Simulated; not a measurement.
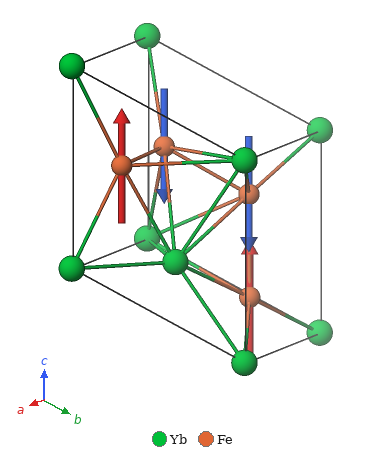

View slightly off an axis, drawn as a ball-and-stick model. The wireframe shows the cell (the run's own, in a reduced setting). Arrows are the site magnetic moments above 0.25 μB; longer means larger, and red and blue are up and down (without spin-orbit coupling the axis itself is arbitrary).

This is the lowest state found for YbFe₂. Calculation details: DFT, PAW plane waves, PBE+U; a 420 eV plane-wave basis, k-points about 0.38 Å⁻¹ apart, Fermi-Dirac smearing of 0.15 eV, U_eff = 6.12 eV on Fe d, U_eff = 5.32 eV on Yb f, collinear spins.

### Describe the spin arrangement.

Antiferromagnetic (within this cell). Site moments: 2 Fe +2.7 μB and 2 Fe −2.7 to −2.8 μB. The net spin moment of the whole cell is 0.1 μB.

Shown is a known structure type with the cell strained and the atoms shaken on purpose, as it stood before any relaxation. It was run through an electronic-structure code as a DFT input.

At this level of theory the cell isn't at rest (compressed, at 28 GPa and force components up to 1.1 eV/Å), so its distances can differ from those at equilibrium, the more so the softer the solid, and its magnetic state may change on relaxation.

Timing: the run behind this (6 atoms in its input) took 2.6 min on one thread (processor not recorded). The program was a development build.
